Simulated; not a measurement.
Input of the run:

```
crystal:
  lattice:
    - [0.0, 2.3247345634, 2.3247345634]
    - [2.3247345634, 0.0, 2.3247345634]
    - [4.6494691268, 4.6494691268, 0.0]
  atoms:
    - { symbol: Ni, position: [0.0, 0.0, 0.0], spin: 2.0 }
    - { symbol: O, position: [0.25, 0.25, 0.125] }
    - { symbol: Ni, position: [0.0, 0.0, 0.5], spin: -2.0 }
    - { symbol: O, position: [0.25, 0.25, 0.625] }
basis:
  ecutwfc: 420
  ecutrho_ratio: 4
kpoints:
  mp_grid: { grid: [10, 10, 5] }
hamiltonian:
  xc: pbe
  hubbard: { sites: [{ species: Ni, l: d, u_eff: 6.2 }] }
scf:
  occupations: { method: gaussian, width: 0.05 }
  lower_state_search: "off"
output:
  forces: true
  stress: true
  eigenvalues: true
  populations: true
  hubbard: { sites: [{ species: Ni, l: d }] }
  write_density: true
  write_potential: true
  elf: true
  volumetric_format: npy
magnetization:
  spin_polarized: true
checkpoint:
  read: start.run
  write: ck
  compress: false
  write_wavefunctions: false
  write_every: 100000
```

Launched with:
```bash
dft run input.yaml --threads 2 --pin off --max-ram 2662MiB --backend cpu --events-out ev --progress --plain --runs-dir out
```

How will the Ni d shell be filled?

Counting eigenvalues over 0.6 as filled, Ni (atom A) has 8 filled d states (d⁸), 5 up and 3 down; the eigenvalues sum to 8.2; Ni (atom B) has 8 filled d states (d⁸), 3 up and 5 down; the eigenvalues sum to 8.2. The small eigenvalues come from mixing with neighbours' orbitals.

The structure was built from a prototype or by substitution, so it need not be a known phase. Open shells can settle in several states, and this one need not be the lowest.

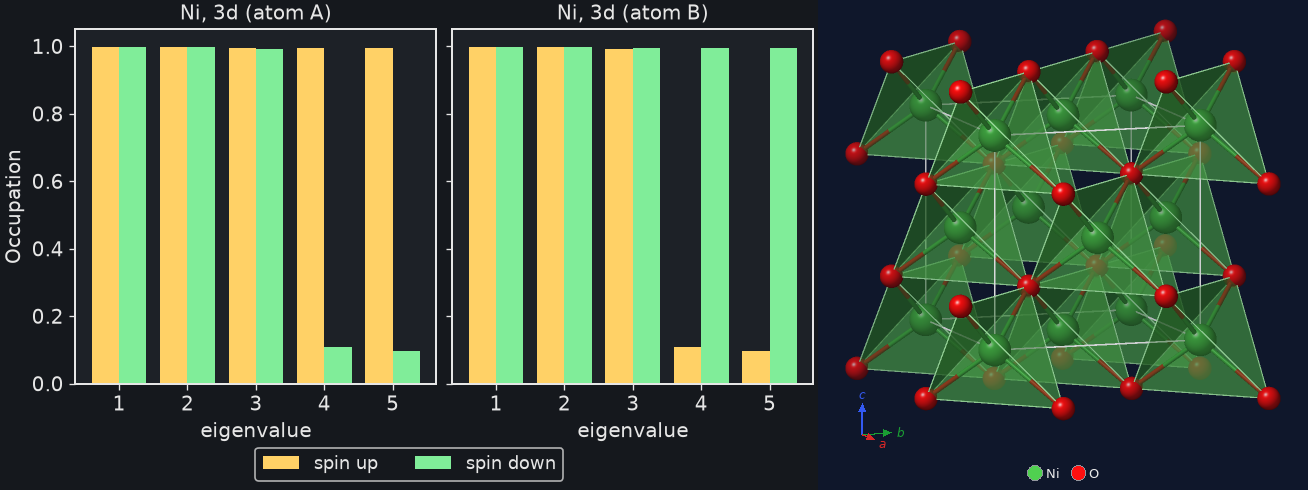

Eigenvalues of the local occupation matrix of the d shell, one panel for each unlike atom (Löwdin-orthogonalised atomic projectors). The structure is drawn too.

The PBE+U single point behind this (4 atoms in its input) took 54 s (wall time) on 2 threads of Arm Neoverse V2, with a peak memory of 1 GiB. The host was shared, and the program was a development build.
